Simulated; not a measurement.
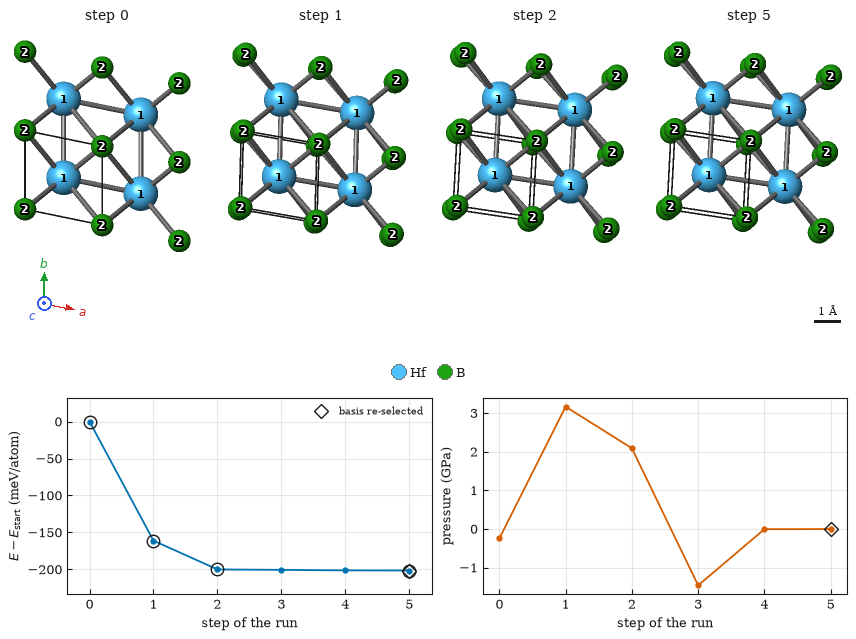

Frames of a relaxation of crystalline HfB (a generated structure, set up in R-3m) (coarse preliminary run), marked on the history of the run. Style: ball-and-stick. Shown: the cell of the calculation, repeated 2 × 2 × 1 with one cell outlined, along the c axis.

The calculation used an electronic-structure code, DFT PBE, scalar-relativistic, plane waves, PAW. (plane-wave cutoff 420 eV; k-point mesh 6 × 6 × 6; occupations gaussian; smearing width 0.1 eV; no spin polarisation; cell and atoms relaxed; force threshold 0.04 eV/Å; at most 70 steps)

**Describe the path.**

After 4 accepted moves (5 points after the start) the energy has fallen by 201 meV per atom. All forces vanish by symmetry, so only the cell relaxes. The pressure goes from −0.24 to 0.00 GPa. The SCF was repeated once at an unchanged geometry on a basis and grid sized afresh for the cell, which shifted the energy by 0.2 meV per atom at most. No atom moves by more than 0.005 Å relative to the cell. Cell: a = b = c 3.115 → 3.018 Å (−3.1 %), α 99.7° → 94.7°, β 99.7° → 94.7°, γ 99.7° → 94.7°. Volume −5.5 %. Among the contacts that change: Hf1–B2 2.199 → 2.392 Å, Hf1–B2 (another image) 2.844 → 2.683 Å, Hf1–Hf1 3.115 → 3.018 Å. The space group stays R-3m (No. 166). Energy changes below include the shifts from bases selected anew. From step 0 to 1: volume −6.0 %, energy −161 meV per atom. From step 1 to 2: volume −0.8 %, energy −38.9 meV per atom. From step 2 to 5: volume +1.4 %, energy −1.4 meV per atom.

Time and hardware: the PBE cell relaxation behind this (2 atoms in its input) took 6 s on one thread of Intel Xeon Platinum 8488C (Sapphire Rapids), with a peak memory of 0.35 GiB. The command was `dft run input.yaml --threads 1 --pin off --max-ram 2560MiB --backend cpu --events-out ev --progress --plain --runs-dir out`. The host was shared with other jobs. The program was a development build.
